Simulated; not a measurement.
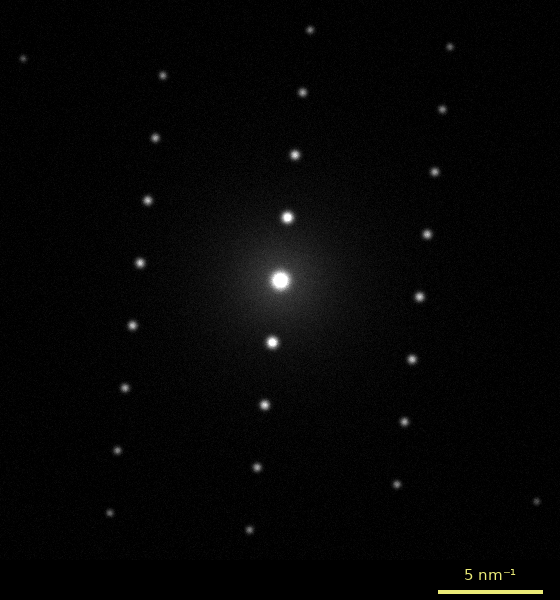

Kinematic zone-axis pattern, calculated for 120 keV electrons with B = 0.5 Å².

Candidate phases (model or computed cells):
A. Hf, space group Fm-3m (No. 225), a = 4.36 Å
B. V, space group Pm-3n (No. 223), a = 4.814 Å
C. Te, space group Pm-3m (No. 221), a = 3.29 Å
D. Te, space group Fd-3m (No. 227), a = 7.37 Å

> Which candidate gives this pattern, and along which zone?

Candidate C (Te), along [210] or an equivalent direction. The spots form a rectangular net whose two shortest vectors correspond to d = 3.29 Å and 1.47 Å, 90.0° apart. They index as 0 0 1 and 1 -2 0; no zone of the other candidates with indices up to 3 has this net.

Run times: 4 timed runs behind this took 1.7 to 3.5 s of wall time each, on 2 to 4 threads of Arm Neoverse V1 or Intel Xeon Platinum 8488C (Sapphire Rapids), where recorded. Some shared hosts; development build.
